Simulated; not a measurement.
System: YAu, space group Pm-3m (No. 221) (cell built by us, not taken from a database).

The given structure:
```yaml
crystal:
  lattice:
    - [3.60736, 0.00000, 0.00000]
    - [0.00000, 3.60736, 0.00000]
    - [0.00000, 0.00000, 3.60736]
  atoms:
    - { symbol: Y, position: [0.00000, 0.00000, 0.00000] }
    - { symbol: Au, position: [0.50000, 0.50000, 0.50000] }
```

Calculation: plane-wave density functional theory, PAW datasets, Methfessel-Paxton smearing 0.2 eV: Eliashberg function alpha2F from a displaced supercell, averaged over each step of the axis. Level: PBE, no spin polarisation.

PAW set soft_2; wave cutoff 420 eV; k mesh 10×10×10; supercell (2, 2, 2); fine mesh 20×20×20.

Describe the result: the Eliashberg function α²F against phonon energy.

The strongest peak lies near 5.1 meV, with others near 11.5 and 18.4 meV; the spectrum ends near 20.7 meV.

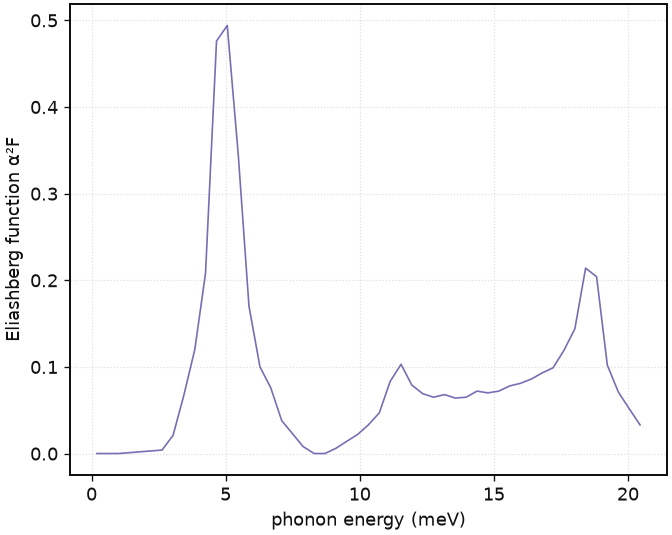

Limits of the calculation: no spin-orbit coupling, which matters for these elements; not converged in the fine mesh; small supercell, couplings not converged in it.

The PBE phonon run behind this took 53 s of wall time on 8 threads of Arm Neoverse V2, with a peak memory of 2.6 GiB. The command was `dft run input.yaml --threads 8 --pin off --max-ram 15360MiB --backend cpu --events-out ev --progress --plain --runs-dir out`. The host was shared, and the program was a development build.
